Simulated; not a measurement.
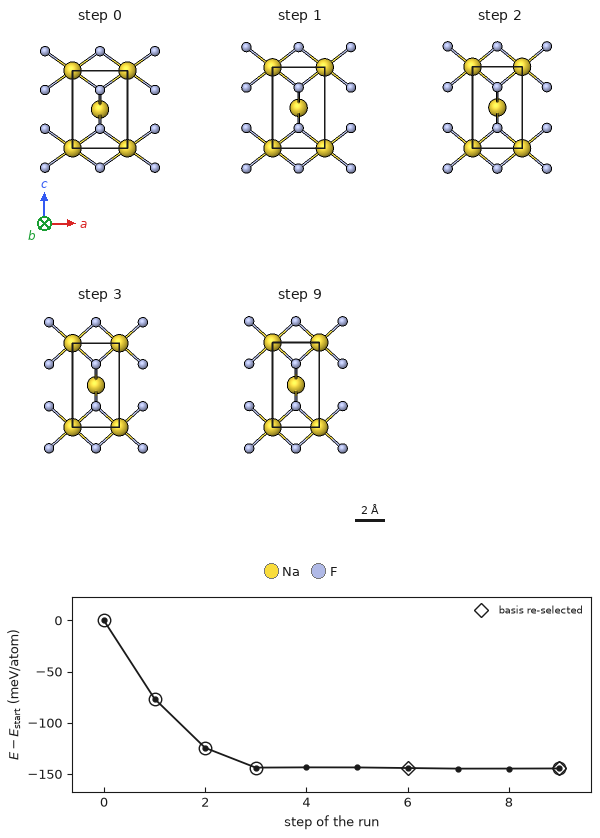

Frames of a relaxation of a crystal of NaF (a generated structure, set up in P4_2/mmc), marked on the history of the run. The picture is a ball-and-stick view of the cell of the calculation, seen along the b axis.

The calculation used an electronic-structure code, DFT PBE, scalar-relativistic, plane waves, PAW. Set-up: plane-wave cutoff 420 eV; k-point mesh 6 × 6 × 4; occupations gaussian; smearing width 0.02 eV; no spin polarisation; cell and atoms relaxed; force threshold 0.01 eV/Å; at most 80 steps.

**What happens along the run?**

No atom moves by more than 0.005 Å relative to the cell. Cell: a = b 3.914 → 3.332 Å (−14.9 %), c 5.536 → 6.039 Å (+9.1 %). Volume −21.0 %. Some distances before and after: F–Na 2.397 → 2.248 Å. Among the angles between lasting bonds that change: F–Na–F 70.5° → 84.4°, F–Na–F 109.5° → 95.6°, Na–F–Na 109.5° → 95.6°. The space group stays P4_2/mmc (No. 131). Over 7 accepted moves (9 points after the start) the energy falls by 144 meV per atom. All forces vanish by symmetry, so only the cell relaxes. Pressure: −3.27 GPa at the start and −0.02 GPa at the end. The SCF was repeated twice at an unchanged geometry on a basis and grid sized afresh for the cell, which shifted the energy by 0.6 meV per atom at most. Cost: 30 s on 1 thread of Arm Neoverse V1, on a shared host, peak memory 0.34 GiB. Energy changes below include the shifts from bases selected anew. From step 0 to 1: volume −5.7 %, energy −76.4 meV per atom. From step 1 to 2: volume −9.4 %, energy −47.9 meV per atom. From step 2 to 3: volume −7.7 %, energy −19.3 meV per atom. From step 3 to 9: volume +0.2 %, energy −0.8 meV per atom.
